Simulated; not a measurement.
## Two runs on HfO₂

System: HfO₂ (3 atoms in the cell).
Method of run A: DFT, PBE, plane waves, PAW, no spin polarisation.

The structure was built on a prototype by a generator. The geometry comes from this level: r2SCAN. Text and figures count atoms from 1; the logs count them from 0 in places.

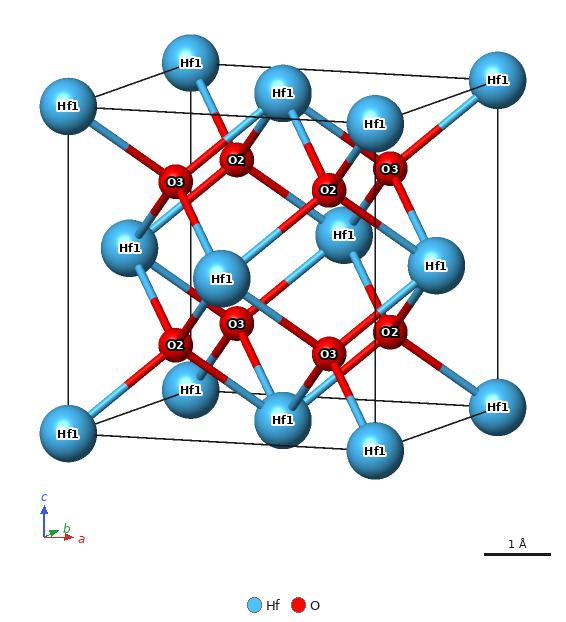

The structure (ball-and-stick view of the cell 4 times as large as that of the calculation, set on its symmetry axes, seen slightly off an axis; atoms are numbered from 1 in the order of the input). Near neighbours in the crystal (not all of them lie inside the picture): Hf has 8 O at 2.19 Å; O has 4 Hf at 2.19 Å.

## Input file, run A
```yaml
crystal:
  lattice:
    - [0.0, 2.5291823181, 2.5291823181]
    - [2.5291823181, 0.0, 2.5291823181]
    - [2.5291823181, 2.5291823181, 0.0]
  atoms:
    - { symbol: Hf, position: [0.0, 0.0, 0.0] }
    - { symbol: O, position: [0.25, 0.25, 0.25] }
    - { symbol: O, position: [0.75, 0.75, 0.75] }
kpoints:
  mp_grid: { grid: [8, 8, 8] }
  band_path:
    path:
      - [0.0, 0.0, 0.0]
      - [0.5, 0.0, 0.5]
      - [0.625, 0.25, 0.625]
      - [0.375, 0.375, 0.75]
      - [0.5, 0.5, 0.5]
      - [0.5, 0.25, 0.75]
      - [0.0, 0.5, 0.5]
    npoints: 1
hamiltonian:
  xc: pbe
scf:
  occupations: { method: fixed }
  n_extra_bands: 4
output:
  forces: true
  stress: true
  eigenvalues: true
```

Launched with:
```bash
dft run input.yaml --threads 2 --pin off --max-ram 3686MiB --backend cpu --events-out ev --progress --plain --runs-dir out
```

Hardware: 2 threads of Arm Neoverse V2, 24 GiB of memory available, shared host.

## Output, shortened to warnings, some set-up lines, iterations and results (run A)
```
Basis set: ecut = 420 eV, 609 PW (Γ), exchange–correlation on 48×48×48 points (8 copies of the dense FFT grid, shifted against one another)
Symmetry: 48 space group operations
k-points: 29 of 512
Initial density: superposition of atomic densities (neutral atoms: chi_scale 0, normalization atom), corrected by the library's trained network
[...]
SCF iter   1: F=—  HF=-16861.395452 eV  |F-HF|=—  |Δ(HF+E_count)|=         —  Δρ=2.46e-3  dr2=1.37e-3  ethr=1.77e-3  ⟨swp⟩=4.0  Hψ=2190  notcnv=0  defer=56
SCF iter   2: F=—  HF=-16861.396386 eV  |F-HF|=—  |Δ(HF+E_count)|=   9.34e-4  Δρ=1.81e-3  dr2=7.12e-4  ethr=3.61e-6  ⟨swp⟩=2.0  Hψ=1425  notcnv=0  defer=58
SCF iter   3: F=—  HF=-16861.396335 eV  |F-HF|=—  |Δ(HF+E_count)|=   5.10e-5  Δρ=7.21e-4  dr2=6.66e-5  ethr=1.87e-6  ⟨swp⟩=2.0  Hψ=1076  notcnv=0  defer=58
SCF iter   4: F=—  HF=-16861.396438 eV  |F-HF|=—  |Δ(HF+E_count)|=   1.03e-4  Δρ=8.83e-5  dr2=1.76e-6  ethr=1.75e-7  ⟨swp⟩=2.0  Hψ=1242  notcnv=0  defer=56
SCF iter   5: F=—  HF=-16861.396438 eV  |F-HF|=—  |Δ(HF+E_count)|=   3.54e-7  Δρ=5.17e-5  dr2=5.46e-7  ethr=4.63e-9  ⟨swp⟩=2.0  Hψ=1135  notcnv=0  defer=57
SCF iter   6: F=—  HF=-16861.396438 eV  |F-HF|=—  |Δ(HF+E_count)|=   7.67e-8  Δρ=2.64e-5  dr2=1.10e-7  ethr=1.44e-9  ⟨swp⟩=2.4  Hψ=944  notcnv=0  defer=56
SCF iter   7: F=-16861.396438 eV  HF=-16861.396438 eV  |F-HF|=1.26e-8  |Δ(HF+E_count)|=   2.53e-8  Δρ=9.10e-6  dr2=2.07e-8  ethr=2.63e-10  ⟨swp⟩=7.2  Hψ=3108  notcnv=0
SCF 1 converged in 7 iterations: F = -16861.396438 eV  dr2 = 2.07e-8
NSCF: frozen V_eff on 7 k-points
SCF converged after 7 iterations
Free energy (F): -16861.396438 eV
Harris-Foulkes:  -16861.396438 eV  (|F-HF|=1.26e-8)
Internal energy: -16861.396438 eV  (E = F + TS)
E sigma→0 (E₀):  -16861.396438 eV
Fermi energy:    16.200075 eV
--- Per-component energies (eV) ---
  E_band       = 59.425880
  E_kinetic    = 772.954682
  E_local      = -5715.828123  (includes V_loc(G=0)·N_el)
  E_nonlocal   = -1147.130439
  E_hartree    = 2624.973314
  E_xc         = -448.171034
  E_vxc        = -455.391088  (∫ρ·V_xc dr)
  E_paw        = -7242.921519  (= ΣΔE_a)
  E_vpaw       = 1354.879525  (= ΣTr[D̂ρ^β])
  E_aug_tail   = 0.005006  (compensation charges beyond the density's cutoff)
  E_ewald      = -5705.278325
  E_smearing   = -0.000000  (= −TS)
  E_closure    = -0.000000  (closes the sum)
  Σ components = -16861.396438   (vs F -16861.396438, Δ=0.00e0)
--- Forces (eV/Å), atoms counted from 1 ---
  atom   1  Hf    -0.00000000    -0.00000000    -0.00000000
  atom   2  O      0.00000000     0.00000000    -0.00000000
  atom   3  O      0.00000000    -0.00000000     0.00000000
  max |Σ_I F_I| component: 3.47e-18 eV/Å
--- Stress (GPa, compression-positive) ---
        5.983364      -0.000000       0.000000
       -0.000000       5.983364      -0.000000
        0.000000      -0.000000       5.983364
  P = ⅓ Tr σ = 5.9834 GPa (59.834 kbar)
```

The input of run B differs as follows (lines with − go, lines with + come):
```diff
-  xc: pbe
+  xc: r2scan
```

How does run B compare with run A?

The total energies belong to different methods, so their difference says nothing on which is more stable or more accurate. The gap on the mesh goes from 3.80 to 4.30 eV. The pressure goes from 5.98 to 0.02 GPa. The functional changes from PBE to r2SCAN. The number of SCF iterations is the same. The default cutoff goes from 420 to 500 eV with the change. The plane waves at Γ go from 609 to 869.

## Output, shortened to warnings, some set-up lines, iterations and results (run B)
```
Basis set: ecut = 500 eV, 869 PW (Γ), exchange–correlation on 108×108×108 points (64 copies of the dense FFT grid, shifted against one another)
Symmetry: 48 space group operations
k-points: 29 of 512
Initial density: superposition of atomic densities (neutral atoms: chi_scale 0, normalization atom), corrected by the library's trained network
[...]
SCF iter   1: F=—  HF=-16876.128703 eV  |F-HF|=—  |Δ(HF+E_count)|=         —  Δρ=1.18e-2  dr2=4.10e-2  dr2_τ=2.27e-1  ethr=1.77e-3  ⟨swp⟩=4.0  Hψ=2211  notcnv=0  defer=50
SCF iter   2: F=—  HF=-16876.190255 eV  |F-HF|=—  |Δ(HF+E_count)|=   6.16e-2  Δρ=6.11e-3  dr2=3.62e-3  dr2_τ=2.48e-3  ethr=1.08e-4  ⟨swp⟩=2.0  Hψ=1508  notcnv=0  defer=58
SCF iter   3: F=—  HF=-16876.190377 eV  |F-HF|=—  |Δ(HF+E_count)|=   1.22e-4  Δρ=2.49e-3  dr2=9.03e-4  dr2_τ=1.35e-4  ethr=9.53e-6  ⟨swp⟩=2.0  Hψ=1157  notcnv=0  defer=58
SCF iter   4: F=—  HF=-16876.190677 eV  |F-HF|=—  |Δ(HF+E_count)|=   3.00e-4  Δρ=1.33e-3  dr2=3.64e-4  dr2_τ=6.38e-5  ethr=2.38e-6  ⟨swp⟩=2.0  Hψ=1240  notcnv=0  defer=58
SCF iter   5: F=—  HF=-16876.190556 eV  |F-HF|=—  |Δ(HF+E_count)|=   1.21e-4  Δρ=2.67e-4  dr2=1.98e-5  dr2_τ=1.56e-6  ethr=9.57e-7  ⟨swp⟩=2.0  Hψ=1074  notcnv=0  defer=37
SCF iter   6: F=—  HF=-16876.190557 eV  |F-HF|=—  |Δ(HF+E_count)|=   5.61e-7  Δρ=7.73e-5  dr2=1.78e-6  dr2_τ=1.68e-7  ethr=5.20e-8  ⟨swp⟩=2.0  Hψ=1101  notcnv=0
SCF iter   7: F=-16876.190557 eV  HF=-16876.190557 eV  |F-HF|=1.41e-8  |Δ(HF+E_count)|=   1.70e-7  Δρ=1.33e-5  dr2=3.76e-8  dr2_τ=3.51e-9  ethr=2.63e-10  ⟨swp⟩=5.3  Hψ=3410  …
SCF 1 converged in 7 iterations: F = -16876.190557 eV  dr2 = 3.76e-8
NSCF: frozen V_eff on 7 k-points
SCF converged after 7 iterations
Free energy (F): -16876.190557 eV
Harris-Foulkes:  -16876.190557 eV  (|F-HF|=1.41e-8)
Internal energy: -16876.190557 eV  (E = F + TS)
E sigma→0 (E₀):  -16876.190557 eV
Fermi energy:    15.835233 eV
--- Per-component energies (eV) ---
  E_band       = 30.845623
  E_kinetic    = 774.942014
  E_local      = -5718.031460  (includes V_loc(G=0)·N_el)
  E_nonlocal   = -1152.541469
  E_hartree    = 2626.690899
  E_xc         = -431.126700
  E_vxc        = -505.354693  (∫ρ·V_xc dr)
  E_paw        = -7271.105281  (= ΣΔE_a)
  E_vpaw       = 1350.908301  (= ΣTr[D̂ρ^β])
  E_aug_tail   = 0.002126  (compensation charges beyond the density's cutoff)
  E_vtau       = 27.533929  (kinetic-family band-sum trace: ∫τ·v_τ [+ j·A + Jᵃ·Aᵃ] dr)
  E_ewald      = -5705.278325
  E_core_change = 0.257640  (= ΣΔE_core)
  E_smearing   = -0.000000  (= −TS)
  E_closure    = 0.000000  (closes the sum)
  Σ components = -16876.190557   (vs F -16876.190557, Δ=0.00e0)
--- Forces (eV/Å), atoms counted from 1 ---
  atom   1  Hf    -0.00000000     0.00000000    -0.00000000
  atom   2  O      0.00000000     0.00000000     0.00000000
  atom   3  O     -0.00000000    -0.00000000     0.00000000
  max |Σ_I F_I| component: 2.89e-18 eV/Å
--- Stress (GPa, compression-positive) ---
        0.015823      -0.000000       0.000000
        0.000000       0.015823      -0.000000
        0.000000       0.000000       0.015823
  P = ⅓ Tr σ = 0.0158 GPa (0.158 kbar)
```

## The two runs side by side

```tsv
quantity	run A	run B
outcome	converged	converged
free energy per atom (eV)	−5620.4655	−5625.3969
gap on the mesh (eV)	3.80	4.30
pressure (GPa)	5.98	0.02
largest force (eV/Å)	0.000	0.000
SCF iterations	7	7
irreducible k-points	29	29
plane waves at Γ	609	869
wall time (shared host)	0.8 s	2 s
```

For both runs: Spin–orbit coupling is left out, which matters for Hf. For run A: The cell is under a pressure of 6.0 GPa at this level, so it is not at its volume of zero pressure.
